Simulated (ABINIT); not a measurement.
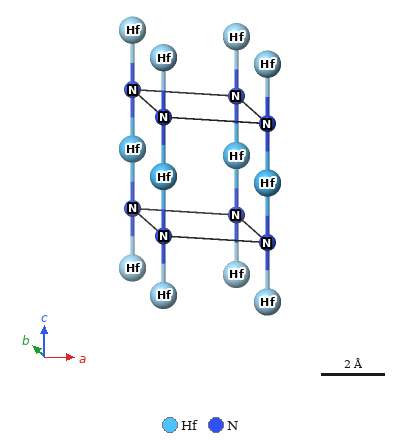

*The input geometry (ball-and-stick view of the cell of the calculation, seen slightly off an axis; neighbours outside the cell are drawn fainter). An atom can appear more than once, as a periodic image.*

Near neighbours in the periodic cell (some may lie outside the picture): Hf has 2 N at 1.98 Å; N has 2 Hf at 1.98 Å.

Run report: HfN, single-point calculation

System: HfN (P6/mmm, 2 atoms in the cell).
Method: Kohn-Sham DFT of a periodic cell, PBE, SG15 NC PBE v1.2, no spin polarisation (ABINIT 10.8.3).

The structure was built on a prototype by a generator; it need not be a known phase.

### What the program printed
```
.Version 10.8.3 of ABINIT
 Symmetries : space group P6/m m m (#191); Bravais hP (primitive hexag.)
================================================================================
 Values of the parameters that define the memory need of the present run
     intxc =       0    ionmov =       0      iscf =       7    lmnmax =       8
     lnmax =       8     mgfft =      45  mpssoang =       4    mqgrid =    3001
     natom =       2  nloc_mem =       1    nspden =       1   nspinor =       1
    nsppol =       1      nsym =      24    n1xccc =       0    ntypat =       2
    occopt =       4   xclevel =       2
       mpw =        3327          nfft =       72000          nkpt =          80
================================================================================
================================================================================

--------------------------------------------------------------------------------
------------- Echo of variables that govern the present computation ------------
--------------------------------------------------------------------------------
 -outvars: echo values of preprocessed input variables --------
            acell      6.4878231998E+00  6.4878231998E+00  7.5018725641E+00 Bohr
              amu      1.78490000E+02  1.40067400E+01
             ecut      4.00000000E+01 Hartree
           enunit           2
                       outvar_i_n : Printing only first  50 k-points.
              ixc          11
                       outvar_i_n : Printing only first  50 k-points.
         kptrlatt       11    0    0      0   11    0      0    0    9
          kptrlen      6.75168531E+01
            natom           2
            nband          20
            ngfft          40      40      45
             nkpt          80
            nstep         100
             nsym          24
           ntypat           2
                       prtocc : prtvol=0, do not print more k-points.
           occopt           4
           prtden           0
        prtebands           0
           prteig           0
            prtwf           0
            rprim      1.0000000000E+00 -2.2918105814E-06  0.0000000000E+00
                      -4.9999801523E-01  8.6602654969E-01  0.0000000000E+00
                       0.0000000000E+00  0.0000000000E+00  1.0000000000E+00
          spgroup         191
           tolvrs      1.00000000E-10
           tsmear      3.67493000E-03 Hartree
            typat      1  2
                       outvars : Printing only first  50 k-points.
           xangst      0.0000000000E+00  0.0000000000E+00  1.9849100000E+00
                       0.0000000000E+00  0.0000000000E+00  1.3364978023E-09
            xcart      0.0000000000E+00  0.0000000000E+00  3.7509362846E+00
                       0.0000000000E+00  0.0000000000E+00  2.5256148143E-09
             xred      0.0000000000E+00  0.0000000000E+00  5.0000000034E-01
                       0.0000000000E+00  0.0000000000E+00  3.3666458510E-10
            znucl       72.00000    7.00000

================================================================================

 chkinp: Checking input parameters for consistency.

================================================================================
== DATASET  1 ==================================================================

--- !DatasetInfo
iteration_state: {dtset: 1, }
dimensions: {natom: 2, nkpt: 80, mband: 20, nsppol: 1, nspinor: 1, nspden: 1, mpw: 3327, }
cutoff_energies: {ecut:  40.0, pawecutdg:  -1.0, }
electrons: {nelect:   3.10000000E+01, charge:   0.00000000E+00, occopt:   4.00000000E+00, tsmear:   3.67493000E-03, }
meta: {optdriver: 0, ionmov: 0, optcell: 0, iscf: 7, paral_kgb: 0, }
...

 Exchange-correlation functional for the present dataset will be:
  GGA: Perdew-Burke-Ernzerhof functional - ixc=11
  J.P.Perdew, K.Burke, M.Ernzerhof, PRL 77, 3865 (1996)

 Real(R)+Recip(G) space primitive vectors, cartesian coordinates (Bohr,Bohr^-1):
 R(1)=  6.4878232 -0.0000149  0.0000000  G(1)=  0.1541351  0.0889895  0.0000000
 R(2)= -3.2438987  5.6186271  0.0000000  G(2)=  0.0000004  0.1779797  0.0000000
 R(3)=  0.0000000  0.0000000  7.5018726  G(3)=  0.0000000  0.0000000  0.1333001
 Unit cell volume ucvol=  2.7346284E+02 bohr^3
 Angles (23,13,12)=  9.00000000E+01  9.00000000E+01  1.20000000E+02 degrees

 getcut: wavevector=  0.0000  0.0000  0.0000  ngfft=  40  40  45
         ecut(hartree)=     40.000   => boxcut(ratio)=   2.06010

--- Pseudopotential description ------------------------------------------------
- pspini: atom type   1  psp file is ./Hf_ONCV_PBE-1.2.upf
12 -101130 3 -1 602                           pspcod,pspxc,lmax,lloc,mmax
     nproj     2     2     2     2

- pspini: atom type   2  psp file is ./N_ONCV_PBE-1.2.upf
12 -101130 1 -1 602                           pspcod,pspxc,lmax,lloc,mmax
     nproj     2     2     0     0

   2.56786424E+03                                ecore*ucvol(ha*bohr**3)
--------------------------------------------------------------------------------

================================================================================

--- !BeginCycle
iteration_state: {dtset: 1, }
solver: {iscf: 7, nstep: 100, nline: 4, wfoptalg: 0, }
tolerances: {tolvrs: 1.00E-10, }
...

     iter   Etot(hartree)      deltaE(h)  residm     vres2
 ETOT  1  -230.63460856721    -2.306E+02 6.869E-01 7.517E+03
 ETOT  2  -228.77982495786     1.855E+00 1.004E-01 3.427E+04
 ETOT  3  -233.54377412353    -4.764E+00 1.944E-01 3.493E+02
 ETOT  4  -233.57789426848    -3.412E-02 1.087E-01 2.944E+02
 ETOT  5  -233.58391533548    -6.021E-03 1.197E-01 2.645E+02
 ETOT  6  -233.58869709234    -4.782E-03 5.876E-02 2.399E+02
 ETOT  7  -233.59944893047    -1.075E-02 6.701E-03 1.514E+02
 ETOT  8  -233.60496505533    -5.516E-03 1.510E-03 1.148E+02
 ETOT  9  -233.61474201304    -9.777E-03 1.207E-03 5.654E+01
 ETOT 10  -233.62226808907    -7.526E-03 2.896E-03 1.366E+01
 ETOT 11  -233.62449783429    -2.230E-03 5.567E-04 2.620E+00
 ETOT 12  -233.62502666077    -5.288E-04 5.539E-04 2.129E-02
 ETOT 13  -233.62502138253     5.278E-06 4.043E-04 4.845E-02
 ETOT 14  -233.62503131319    -9.931E-06 8.652E-04 6.400E-04
 ETOT 15  -233.62503115927     1.539E-07 4.189E-04 1.243E-03
 ETOT 16  -233.62503142420    -2.649E-07 9.450E-04 1.850E-05
 ETOT 17  -233.62503142772    -3.520E-09 3.335E-04 3.903E-07
 ETOT 18  -233.62503142781    -8.160E-11 7.090E-04 2.989E-09
 ETOT 19  -233.62503142779     1.228E-11 1.989E-04 1.141E-10
 ETOT 20  -233.62503142781    -1.268E-11 4.091E-04 1.130E-12

 At SCF step   20       vres2   =  1.13E-12 < tolvrs=  1.00E-10 =>converged.

 Cartesian components of stress tensor (hartree/bohr^3)
  sigma(1 1)=  2.45699306E-05  sigma(3 2)=  0.00000000E+00
  sigma(2 2)=  2.45699306E-05  sigma(3 1)=  0.00000000E+00
  sigma(3 3)= -1.81852048E-04  sigma(2 1)=  0.00000000E+00

--- !ResultsGS
iteration_state: {dtset: 1, }
comment   : Summary of ground state results
lattice_vectors:
- [  6.4878232,  -0.0000149,   0.0000000, ]
- [ -3.2438987,   5.6186271,   0.0000000, ]
- [  0.0000000,   0.0000000,   7.5018726, ]
lattice_lengths: [   6.48782,    6.48782,    7.50187, ]
lattice_angles: [ 90.000,  90.000, 120.000, ] # degrees, (23, 13, 12)
lattice_volume:   2.7346284E+02
convergence: {deltae: -1.268E-11, res2:  1.130E-12, residm:  4.091E-04, diffor: null, }
etotal    :  -2.33625031E+02
entropy   :   0.00000000E+00
fermie    :   1.65921977E-01
cartesian_stress_tensor: # hartree/bohr^3
- [  2.45699306E-05,   0.00000000E+00,   0.00000000E+00, ]
- [  0.00000000E+00,   2.45699306E-05,   0.00000000E+00, ]
- [  0.00000000E+00,   0.00000000E+00,  -1.81852048E-04, ]
pressure_GPa:   1.3015E+00
xred      :
- [  0.0000E+00,   0.0000E+00,   5.0000E-01, Hf]
- [  0.0000E+00,   0.0000E+00,   3.3666E-10,  N]
cartesian_forces: # hartree/bohr
- [ -0.00000000E+00,  -0.00000000E+00,  -0.00000000E+00, ]
- [ -0.00000000E+00,  -0.00000000E+00,  -0.00000000E+00, ]
force_length_stats: {min:   0.00000000E+00, max:   0.00000000E+00, mean:   0.00000000E+00, }
...

 Integrated electronic density in atomic spheres:
 ------------------------------------------------
 Atom  Sphere_radius  Integrated_density
    1        2.00000         22.14332074
    2        2.00000          5.02041094
================================================================================

 ----iterations are completed or convergence reached----

 Mean square residual over all n,k,spin=   33.760E-08; max=  40.906E-05
 reduced coordinates (array xred) for    2 atoms
       0.000000000000      0.000000000000      0.500000000337
       0.000000000000      0.000000000000      0.000000000337
 rms dE/dt=  0.0000E+00; max dE/dt=  0.0000E+00; dE/dt below (all hartree)
    1       0.000000000000      0.000000000000      0.000000000000
    2       0.000000000000      0.000000000000      0.000000000000

 cartesian coordinates (angstrom) at end:
    1      0.00000000000000     0.00000000000000     1.98491000000000
    2      0.00000000000000     0.00000000000000     0.00000000133650

 cartesian forces (hartree/bohr) at end:
    1     -0.00000000000000    -0.00000000000000    -0.00000000000000
    2     -0.00000000000000    -0.00000000000000    -0.00000000000000
 frms,max,avg= 0.0000000E+00 0.0000000E+00   0.000E+00  0.000E+00  0.000E+00 h/b

 cartesian forces (eV/Angstrom) at end:
    1     -0.00000000000000    -0.00000000000000    -0.00000000000000
    2     -0.00000000000000    -0.00000000000000    -0.00000000000000
 frms,max,avg= 0.0000000E+00 0.0000000E+00   0.000E+00  0.000E+00  0.000E+00 e/A
 length scales=  6.487823199819  6.487823199819  7.501872564100 bohr
              =  3.433208183383  3.433208183383  3.969819997327 angstroms
 Fermi (or HOMO) energy (hartree) =   0.16592   Average Vxc (hartree)=  -0.38236
 Eigenvalues (hartree) for nkpt=  80  k points:
 kpt#   1, nband= 20, wtk=  0.00092, kpt=  0.0000  0.0000  0.0000 (reduced coord)
  -2.09641   -0.94567   -0.94567   -0.93718   -0.32122   -0.26743   -0.26602   -0.25348
  -0.25348   -0.24355   -0.24348   -0.24348    0.04365    0.17021    0.18284    0.18284
   0.23704    0.23704    0.32592    0.32592
      occupation numbers for kpt#   1
   2.00000    2.00000    2.00000    2.00000    2.00000    2.00000    2.00000    2.00000
   2.00000    2.00000    2.00000    2.00000    2.00000    0.00039    0.00000    0.00000
   0.00000    0.00000    0.00000    0.00000
 prteigrs : prtvol=0 or 1, do not print more k-points.

 Fermi (or HOMO) energy (eV) =   4.51497   Average Vxc (eV)= -10.40444
 Eigenvalues (   eV  ) for nkpt=  80  k points:
 kpt#   1, nband= 20, wtk=  0.00092, kpt=  0.0000  0.0000  0.0000 (reduced coord)
 -57.04624  -25.73293  -25.73293  -25.50197   -8.74077   -7.27716   -7.23890   -6.89752
  -6.89752   -6.62741   -6.62535   -6.62535    1.18780    4.63155    4.97530    4.97530
   6.45022    6.45022    8.86883    8.86883
 prteigrs : prtvol=0 or 1, do not print more k-points.

--- !EnergyTerms
iteration_state     : {dtset: 1, }
comment             : Components of total free energy in Hartree
kinetic             :  1.01657908908063E+02
hartree             :  7.41150811782622E+01
xc                  : -2.16448632111426E+01
Ewald energy        : -1.62197529086427E+02
psp_core            :  9.39017601073704E+00
local_psp           : -1.91450397186491E+02
non_local_psp       : -4.34954341542750E+01
internal            : -2.33625057541273E+02
'-kT*entropy'       :  2.61134668109208E-05
total_energy        : -2.33625031427806E+02
total_energy_eV     : -6.35726096691149E+03
band_energy         : -1.32529140042026E+01
...

 Cartesian components of stress tensor (hartree/bohr^3)
  sigma(1 1)=  2.45699306E-05  sigma(3 2)=  0.00000000E+00
  sigma(2 2)=  2.45699306E-05  sigma(3 1)=  0.00000000E+00
  sigma(3 3)= -1.81852048E-04  sigma(2 1)=  0.00000000E+00

-Cartesian components of stress tensor (GPa)         [Pressure=  1.3015E+00 GPa]
- sigma(1 1)=  7.22872314E-01  sigma(3 2)=  0.00000000E+00
- sigma(2 2)=  7.22872314E-01  sigma(3 1)=  0.00000000E+00
- sigma(3 3)= -5.35027198E+00  sigma(2 1)=  0.00000000E+00

== END DATASET(S) ==============================================================
================================================================================

 -outvars: echo values of variables after computation  --------
            acell      6.4878231998E+00  6.4878231998E+00  7.5018725641E+00 Bohr
           etotal     -2.3362503143E+02
            fcart     -0.0000000000E+00 -0.0000000000E+00 -0.0000000000E+00
                      -0.0000000000E+00 -0.0000000000E+00 -0.0000000000E+00
            rprim      1.0000000000E+00 -2.2918105814E-06  0.0000000000E+00
                      -4.9999801523E-01  8.6602654969E-01  0.0000000000E+00
                       0.0000000000E+00  0.0000000000E+00  1.0000000000E+00
           strten      2.4569930559E-05  2.4569930559E-05 -1.8185204844E-04
                       0.0000000000E+00  0.0000000000E+00  0.0000000000E+00
           xangst      0.0000000000E+00  0.0000000000E+00  1.9849100000E+00
                       0.0000000000E+00  0.0000000000E+00  1.3364978023E-09
             xred      0.0000000000E+00  0.0000000000E+00  5.0000000034E-01
                       0.0000000000E+00  0.0000000000E+00  3.3666458510E-10
 Calculation completed.
```

The run was set up as follows.

### Input file
```
# Pseudopotentials
pp_dirpath "./"
pseudos "Hf_ONCV_PBE-1.2.upf, N_ONCV_PBE-1.2.upf"

# Structure
acell 6.4878266283 6.4878103229 7.5018725641
rprim
     1.0000000000     0.0000000000     0.0000000000
    -0.4999998003     0.8660255191     0.0000000000
     0.0000000000     0.0000000000     1.0000000000
ntypat 2
znucl 72 7
natom 2
typat 1 2
xcart
     0.0000000000     0.0000000000     1.9849100000
     0.0000000000     0.0000000000     0.0000000000 Angstrom

# Plane-wave basis
ecut 40.0

# k points
kptopt 1
ngkpt 11 11 9
nshiftk 1
shiftk 0.0 0.0 0.0

# Exchange and correlation
ixc 11

# Bands and occupations
nband 20
occopt 4
tsmear 0.00367493

# SCF cycle
nstep 100
tolvrs 1.0e-10

# Output
iomode 3
prtwf 0
prtden 0
prteig 0
prtebands 0
enunit 2
```

Launch command:
```bash
abinit run.abi > log 2>&1
```

### Key numbers

| quantity | value |
| --- | --- |
| outcome | converged |
| space group (tolerance 0.01 Å) | P6/mmm (191) |
| electrons treated | 31 |
| free energy | −6357.2610 eV |
| Fermi energy | 4.515 eV |
| gap on the k-point mesh | none (metallic) |
| pressure | 1.30 GPa |
| largest force (length of the vector) | under 0.001 eV/Å |
| hardware | 1 thread of Arm Neoverse V2, 24 GiB of memory available, shared host |
| wall time | 4.5 min |
| peak memory | 0.15 GiB |

### Remarks

Spin–orbit coupling is left out, which matters for Hf. The cell holds an odd number of electrons but the run has no spin polarisation.
